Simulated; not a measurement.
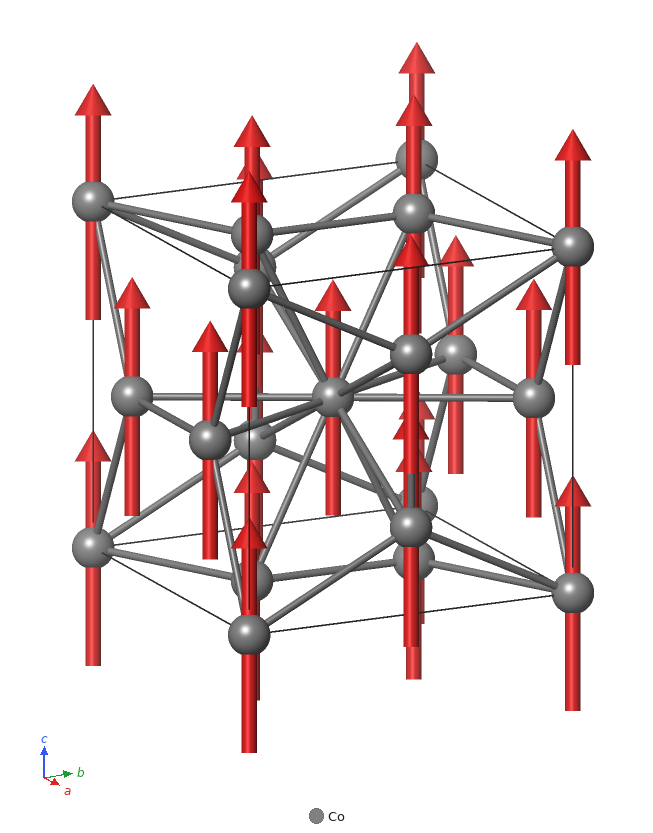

This ball-and-stick model is shown slightly off an axis. One simulation cell is framed, with atoms on its boundary repeated. Arrows are the site magnetic moments above 0.25 μB; longer means larger, and red and blue are up and down (without spin-orbit coupling the axis itself is arbitrary).

This is the state reached for Co. All computed values are from the program, DFT PBEsol, scalar-relativistic, plane waves, PAW. Settings: wavefunction cutoff 420 eV, k-grid 8×8×8, Gaussian smearing of 0.1 eV, collinear spins.

### What do the arrows say about the order?

Ferromagnetic (within this cell). Site moments: 8 Co +1.7 μB. The net spin moment of the whole cell is 13.4 μB, including what lies between the atoms and on sites without an arrow.

Its origin is a textbook structure type filled with this element (whether it is the usual form wasn't checked). What is shown is the relaxed result from DFT PBEsol, scalar-relativistic, plane waves, PAW.

The PBEsol cell relaxation behind this (8 atoms in its input) took 3.5 min of wall time on one thread (processor not recorded). The program was a development build.
